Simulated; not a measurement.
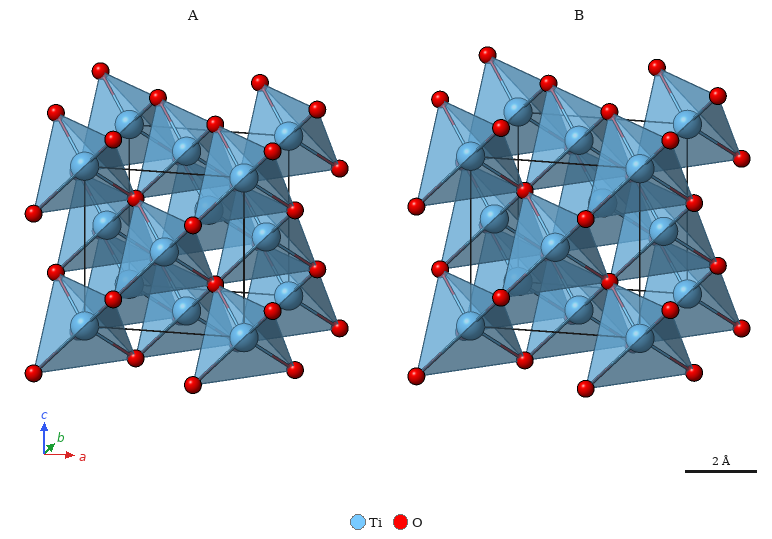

Two geometries of crystalline TiO (built on the zinc blende type), drawn at one scale. One is the start of a relaxation, the other its converged end. Style: polyhedral. Shown: the conventional cell (4 times the calculation's cell), slightly off an axis. Lengths and directions refer to the drawn axes.

Theory: DFT r2SCAN+U, scalar-relativistic, plane waves, PAW. (plane-wave cutoff 500 eV; k-point mesh 16 × 16 × 16; occupations gaussian; smearing width 0.1 eV; U Ti 4.0 eV; collinear spin; cell and atoms relaxed; force threshold 0.01 eV/Å; at most 60 steps)

**Which one is relaxed?**

Structure B is the relaxed one. Case: large parallel starting moments. The atoms keep their places relative to the cell (all moves are under 0.005 Å). The drawn cell changes as follows: a = b = c 4.668 → 4.960 Å (+6.2 %); the volume changes by +19.9 %. Near-neighbour distances that change, for instance: O–Ti 2.022 → 2.148 Å. The space group stays F-43m (No. 216). Over 5 accepted moves (7 points after the start) the energy falls by 183 meV per atom. All forces vanish by symmetry, so only the cell relaxes. Pressure: 26.88 GPa at the start and 0.00 GPa at the end. At 2 points the geometry stayed and the basis and grid were re-selected for the new cell (energy shift of 1.9 meV per atom at most each time).

Timing: the r2SCAN+U cell relaxation behind this (2 atoms in its input) took 86 s of wall time on one thread of AMD EPYC 9R45 (Zen 5), with a peak memory of 0.69 GiB. Command: `dft run input.yaml --threads 1 --pin off --max-ram 2560MiB --backend cpu --events-out ev --progress --plain --runs-dir out`. The host was shared, so the time is rough. The program was a development build.
